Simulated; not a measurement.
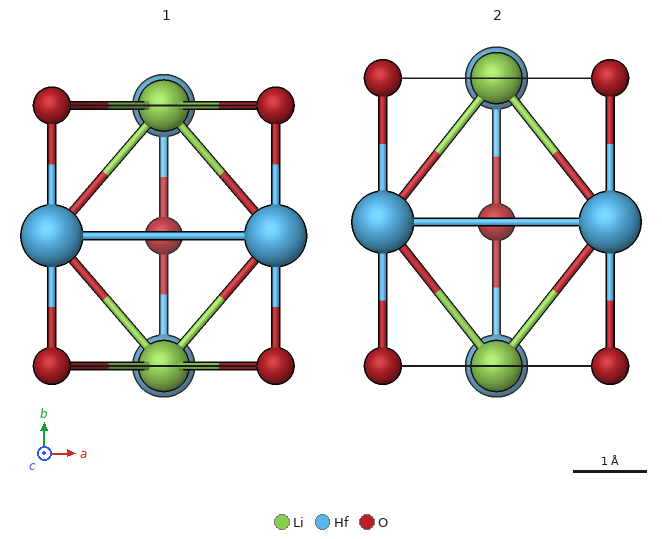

Two geometries of a crystal of Li$_{2}$HfO$_{3}$ (built on the Ca2CuO3-71 type type), drawn at one scale. One is the start of a relaxation, the other its converged end. A ball-and-stick model of the conventional cell (2 times the calculation's cell), seen along the c axis. Lengths and directions refer to the drawn axes.

Theory: DFT, PBEsol, plane waves, PAW. Settings: plane-wave cutoff 420 eV; k-point mesh 8 × 8 × 8; occupations fermi dirac; smearing width 0.03 eV; no spin polarisation; cell and atoms relaxed; force threshold 0.01 eV/Å; at most 120 steps.

Q: Which geometry has the lower energy?

A: Structure 2 is the relaxed one. The energy falls by 415 meV per atom in 9 accepted moves (11 points after the start). The largest force component goes from 3.8 to 0.0021 eV/Å. The pressure goes from 37.08 to 0.00 GPa. At 2 points the geometry stayed and the basis and grid were re-selected for the new cell (energy shift of 14.3 meV per atom at most each time). The largest moves relative to the cell, 0.39 Å, are those of Li atoms. By element the largest moves are Li 0.39 Å, O 0.06 Å. Hf stays in place. The drawn cell changes as follows: a 3.103 → 3.151 Å (+1.6 %), b 3.611 → 3.992 Å (+10.5 %), c 11.569 → 12.026 Å (+4.0 %); the volume changes by +16.7 %. Near-neighbour distances that change, for instance: Hf–Li 2.940 → 3.353 Å, Li–O 2.321 → 2.694 Å, Li–O 2.208 → 1.847 Å, Hf–O 1.806 → 1.996 Å. The space group stays Immm (No. 71). Cost: 77 s on 2 threads of Intel(R) Xeon(R) Processor @ 2.70GHz, with other jobs on the host, peak memory 0.52 GiB.
